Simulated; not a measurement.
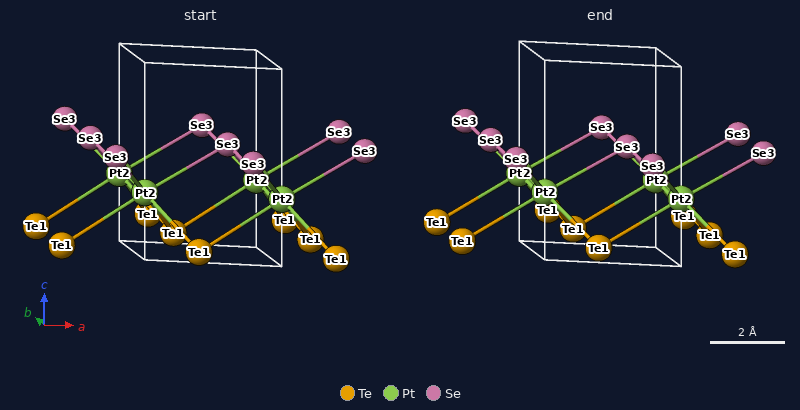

The structure of solid TePtSe (a generated structure, set up in P3m1) before (left) and after (right) a relaxation, at one scale.

The picture is a ball-and-stick view of the cell of the calculation, seen slightly off an axis.

Level of theory: DFT PBE, scalar-relativistic, plane waves, PAW; settings changed.

Input file:
```yaml
crystal:
  lattice:
    - [3.9907750503, 0.0, 0.0]
    - [-1.9953875251, 3.4561125743, 0.0]
    - [0.0, 0.0, 5.4460561773]
  atoms:
    - { symbol: Te, position: [0.3333333333, 0.6666666667, 0.0833163293] }
    - { symbol: Pt, position: [0.0, 0.0, 0.3413658452] }
    - { symbol: Se, position: [0.6666666667, 0.3333333333, 0.5753178256] }
basis:
  ecutwfc: 420
kpoints:
  mp_grid: { grid: [12, 12, 10] }
hamiltonian:
  xc: pbe
scf:
  occupations: { method: gaussian, width: 0.1 }
  max_iter: 50
output:
  forces: true
  eigenvalues: true
  stress: true
relax:
  adjacent_minimum: "off"
  f_tol: 0.01
  max_steps: 2
  cell: { stress_tol: 0.1, fix: [volume] }
```

Run as
```bash
dft run input.yaml --threads 1 --pin off --max-ram 2560MiB --backend cpu --events-out ev --progress --plain --runs-dir out
```

What changed between the two?

The relaxation stopped without meeting its thresholds, so the last structure isn't shown to be converged. The input was poor on purpose: too few relaxation steps. Te1 moves most relative to the cell: 0.11 Å along +c. Largest moves by element: Te 0.11 Å, Se 0.10 Å, Pt 0.02 Å. The drawn cell changes at constant volume: a = b 3.991 → 3.967 Å (−0.6 %), c 5.446 → 5.511 Å (+1.2 %). Among the contacts that change: Te1–Pt2 2.699 → 2.632 Å, Pt2–Se3 2.633 → 2.590 Å. Among the angles between lasting bonds that change: Te1–Pt2–Te1 95.4° → 97.8°, Pt2–Te1–Pt2 95.4° → 97.8°. The space group stays P3m1 (No. 156). Over 0 accepted moves (1 points after the start) the energy rises by 11.3 meV per atom. Largest force component: 0.32 eV/Å at the start, 0.85 eV/Å at the end. Pressure: −3.22 GPa at the start and 1.98 GPa at the end. The line search rejected the trial step at point 1 of the run, counted from 0.

Cost: the run behind this (3 atoms in its input) lasted 34 s of wall time on one thread of Intel Xeon 6975P-C (Granite Rapids), with a peak memory of 0.59 GiB. The host was shared, and the program was a development build.
